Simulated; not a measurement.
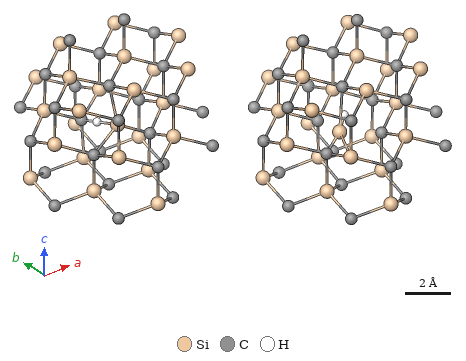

Two geometries of a defect cell of composition Si$_{48}$C$_{48}$H, drawn at one scale. One is the start of a relaxation, the other its converged end. The picture is a ball-and-stick view of the atoms within 5.0 Å of the atom that moves most (axes of the cell of the calculation (origin shifted)), seen from a free direction.

Computed with DFT, PBEsol, PAW, plane waves. (plane-wave cutoff 420 eV; k-point mesh 1 × 1 × 1; mesh shifted by (0.25, 0.25, 0.25); collinear spin; atoms relaxed in a fixed cell; force threshold 0.03 eV/Å; at most 80 steps)

> Which of the two is the end point?

The left one is the relaxed one. The energy falls by 15.269 eV per cell of the calculation in 7 geometry steps. The largest force component goes from 52 to 0.029 eV/Å. The largest move is that of the H atom, 0.75 Å roughly along [−1 1 −1]. By element the largest moves are H 0.75 Å, Si 0.61 Å, C 0.27 Å. The cell stays as it was. Among the contacts that change: C–Si 1.202 → 1.833 Å, Si–Si 2.600 → 3.144 Å, C–Si 2.243 → 1.837 Å, C–H 1.494 → 1.096 Å. New near contacts form, among them: C–H (1.49 → 1.10 Å), C–Si (2.24 → 1.84 Å). Bond angles that change, for instance: C–Si–H 138.1° → 92.0°, C–Si–H 67.1° → 91.7°, C–Si–C 142.4° → 120.5°. Cost: 7 s on 1 × NVIDIA GB200 with 8 threads of Arm Neoverse-V2, peak memory 2 GiB.
